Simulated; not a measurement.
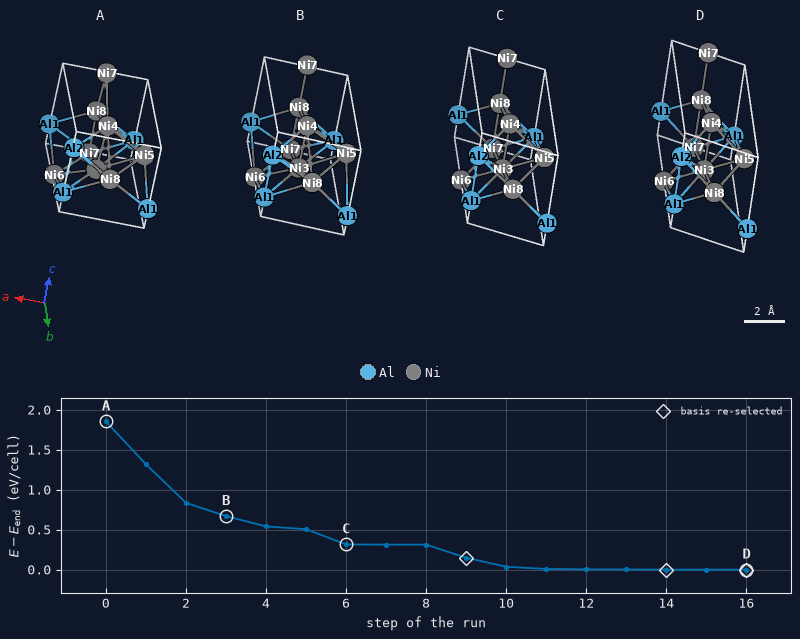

Frames of a relaxation of a crystal of AlNi3 (a generated structure, set up in P1) (coarse preliminary run), marked on the history of the run. The picture is a ball-and-stick view of the cell of the calculation, seen from a free direction.

All numbers below come from DFT PBE, scalar-relativistic, plane waves, PAW.

Input
```yaml
crystal:
  lattice:
    - [3.8815702418, -2.3402938641, -0.8501818912]
    - [-0.0180863962, 4.6584383923, -0.8749895976]
    - [-0.0354492937, -0.0388211016, 5.0400565177]
  atoms:
    - { symbol: Al, position: [0.0055301018, -0.0006204515, 0.2414977058] }
    - { symbol: Al, position: [-0.0350877194, -0.07042728, 0.7457677783] }
    - { symbol: Ni, position: [0.5448037498, 0.5675455843, 0.2540197448] }
    - { symbol: Ni, position: [0.4937633574, 0.4790484031, 0.7305660366] }
    - { symbol: Ni, position: [0.0192352556, 0.5191325192, 0.4939722864] }
    - { symbol: Ni, position: [0.9795803797, 0.4853152919, 1.0273304859] }
    - { symbol: Ni, position: [0.4855934146, 0.0115517679, -0.0059711819] }
    - { symbol: Ni, position: [0.5065814603, 0.0084541652, 0.5128171441] }
basis:
  ecutwfc: 420
kpoints:
  mp_grid: { grid: [6, 6, 4] }
hamiltonian:
  xc: pbe
scf:
  occupations: { method: gaussian, width: 0.2 }
  lower_state_search: "off"
output:
  forces: true
  stress: true
  eigenvalues: true
relax:
  adjacent_minimum: "off"
  f_tol: 0.025
  max_steps: 60
  cell: { stress_tol: 0.25 }
```

Launched with:
```bash
dft run input.yaml --threads 4 --pin off --max-ram 8192MiB --backend cpu --events-out ev --progress --plain --runs-dir out
```

What happens along the run?

Answer. After 13 accepted moves (16 points after the start) the energy has fallen by 1.854 eV per cell of the calculation. Largest force component: 2 eV/Å at the start, under 0.0001 eV/Å at the end. Pressure: 8.68 GPa at the start and 0.00 GPa at the end. At 3 points the geometry stayed and the basis and grid were re-selected for the new cell (energy shift of 0.164 eV per cell of the calculation at most each time). Al2 moves most relative to the cell: 0.34 Å along [1 2 0]. Largest moves by element: Al 0.34 Å, Ni 0.32 Å. The volume changes by +0.8 %, with a 4.612 → 4.184 Å (−9.3 %), b 4.740 → 5.809 Å (+22.6 %), c 5.040 → 5.380 Å (+6.7 %), α 101.1° → 117.6°, β 100.7° → 90.0°, γ 117.9° → 123.0°. Some distances before and after: Al1–Ni6 2.766 → 3.724 Å, Ni3–Ni7 2.772 → 3.724 Å, Ni4–Ni7 2.783 → 3.724 Å, Al1–Ni5 2.832 → 3.724 Å. The space group (tolerance 0.01 Å) goes from P1 (No. 1) to Cmmm (No. 65). Energy changes below include the shifts from bases selected anew. From step 0 to 3: Al2 moves most (0.39 Å), volume +1.7 %, energy −1.185 eV per cell of the calculation. From step 3 to 6: Al2 moves most (0.11 Å), volume −2.7 %, energy −0.354 eV per cell of the calculation. From step 6 to 16: volume +1.9 %, energy −0.315 eV per cell of the calculation.

```json
{"step": "0", "E − E(0), meV/atom": "0.00", "largest force component, eV/Å": "2.0018", "pressure, GPa": "8.68", "volume, Å³/atom": "11.322", "note": ""}
{"step": "1", "E − E(0), meV/atom": "-66.90", "largest force component, eV/Å": "1.3991", "pressure, GPa": "4.65", "volume, Å³/atom": "11.396", "note": ""}
{"step": "2", "E − E(0), meV/atom": "-127.18", "largest force component, eV/Å": "0.3228", "pressure, GPa": "1.09", "volume, Å³/atom": "11.459", "note": ""}
{"step": "3", "E − E(0), meV/atom": "-148.08", "largest force component, eV/Å": "0.1335", "pressure, GPa": "-0.11", "volume, Å³/atom": "11.509", "note": ""}
{"step": "4", "E − E(0), meV/atom": "-164.12", "largest force component, eV/Å": "0.1571", "pressure, GPa": "-0.66", "volume, Å³/atom": "11.505", "note": ""}
{"step": "5", "E − E(0), meV/atom": "-168.57", "largest force component, eV/Å": "0.3192", "pressure, GPa": "-0.62", "volume, Å³/atom": "11.428", "note": ""}
{"step": "6", "E − E(0), meV/atom": "-192.33", "largest force component, eV/Å": "0.0122", "pressure, GPa": "0.91", "volume, Å³/atom": "11.204", "note": ""}
{"step": "7", "E − E(0), meV/atom": "-192.65", "largest force component, eV/Å": "0.0012", "pressure, GPa": "-0.08", "volume, Å³/atom": "11.269", "note": ""}
{"step": "8", "E − E(0), meV/atom": "-192.68", "largest force component, eV/Å": "0.0003", "pressure, GPa": "0.00", "volume, Å³/atom": "11.265", "note": ""}
{"step": "9", "E − E(0), meV/atom": "-213.18", "largest force component, eV/Å": "0.0003", "pressure, GPa": "2.76", "volume, Å³/atom": "11.265", "note": "same geometry, new basis"}
{"step": "10", "E − E(0), meV/atom": "-227.28", "largest force component, eV/Å": "0.0055", "pressure, GPa": "0.85", "volume, Å³/atom": "11.365", "note": ""}
{"step": "11", "E − E(0), meV/atom": "-230.68", "largest force component, eV/Å": "0.0272", "pressure, GPa": "0.92", "volume, Å³/atom": "11.352", "note": ""}
{"step": "12", "E − E(0), meV/atom": "-231.36", "largest force component, eV/Å": "0.0060", "pressure, GPa": "-0.28", "volume, Å³/atom": "11.428", "note": ""}
{"step": "13", "E − E(0), meV/atom": "-231.41", "largest force component, eV/Å": "0.0002", "pressure, GPa": "0.02", "volume, Å³/atom": "11.408", "note": ""}
{"step": "14", "E − E(0), meV/atom": "-231.72", "largest force component, eV/Å": "0.0002", "pressure, GPa": "0.12", "volume, Å³/atom": "11.408", "note": "same geometry, new basis"}
{"step": "15", "E − E(0), meV/atom": "-231.74", "largest force component, eV/Å": "0.0001", "pressure, GPa": "0.00", "volume, Å³/atom": "11.415", "note": ""}
{"step": "16", "E − E(0), meV/atom": "-231.74", "largest force component, eV/Å": "0.0001", "pressure, GPa": "0.00", "volume, Å³/atom": "11.415", "note": "same geometry, new basis"}
```

Limits of the set-up: an element that often carries a moment was run without spin polarisation.

Timing: the PBE cell relaxation behind this (8 atoms in its input) took 7.4 min on 4 threads of Intel Xeon at 2.5 GHz (Skylake/Cascade Lake), with a peak memory of 0.73 GiB. The host was shared, and the program was a development build.
